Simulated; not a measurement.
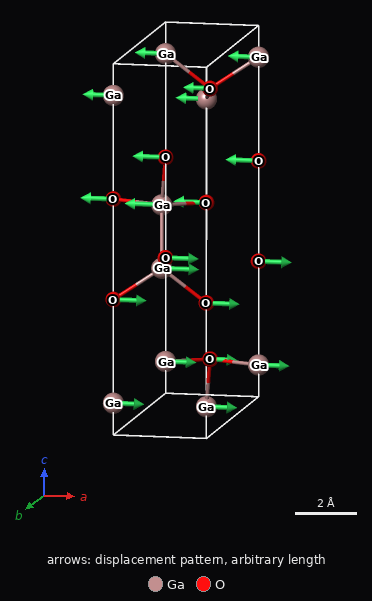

One vibrational mode of solid GaO (a generated structure) at the zone centre. The green arrows are the displacements of the atoms (eigenvector over the root of the mass), of arbitrary overall length and sign. The picture is a ball-and-stick view of the cell of the calculation, seen from a free direction.

Theory: DFT PBE, scalar-relativistic, plane waves, PAW.

The input:
```yaml
crystal:
  lattice:
    - [3.1008134246, 0.0, 0.0]
    - [-1.5504067123, 2.6853831981, 0.0]
    - [0.0, 0.0, 14.6629073809]
  atoms:
    - { symbol: Ga, position: [0.3333333333, 0.6666666667, 0.4145854006] }
    - { symbol: Ga, position: [0.3333333333, 0.6666666667, 0.5854145994] }
    - { symbol: Ga, position: [0.0, 0.0, 0.0854153184] }
    - { symbol: Ga, position: [0.0, 0.0, 0.9145846816] }
    - { symbol: O, position: [0.6666666667, 0.3333333333, 0.135297821] }
    - { symbol: O, position: [0.6666666667, 0.3333333333, 0.864702179] }
    - { symbol: O, position: [0.0, 0.0, 0.3646762461] }
    - { symbol: O, position: [0.0, 0.0, 0.6353237539] }
basis:
  ecutwfc: 420
kpoints:
  mp_grid: { grid: [12, 12, 2] }
hamiltonian:
  xc: pbe
scf:
  occupations: { method: fixed }
output:
  eigenvalues: true
phonons:
  method: dfpt
  dielectric: true
  rigid_motions: translations
  eigenvectors: true
```

Command:
```bash
dft run input.yaml --threads 2 --pin off --max-ram 6144MiB --backend cpu --events-out ev --progress --plain --runs-dir out
```

Frequencies are those without the non-analytic (LO–TO) term.

Question: What mode is this, and where does it lie in the spectrum?

Answer: This is the E″ mode (doubly degenerate; one member of the set is drawn) at 2.24 THz, optical level 3 of 11, counted from below (close levels taken together), Raman-active by symmetry. All motion is along a; atoms of one kind move against one another, with no net shift of any sublattice; it mainly bends the Ga–Ga, Ga–O bonds; the kinetic energy is shared as Ga 83 %, O 17 %.

Limits of the set-up: without a dispersion correction the spacing of layers or molecules that only dispersion holds together is unreliable.

A run of the PBE phonon calculation behind this took 3.8 min (wall time) on 2 threads of Intel Xeon 6975P-C (Granite Rapids), with a peak memory of 2.2 GiB. The host was shared, so the time is rough. The program was a development build.
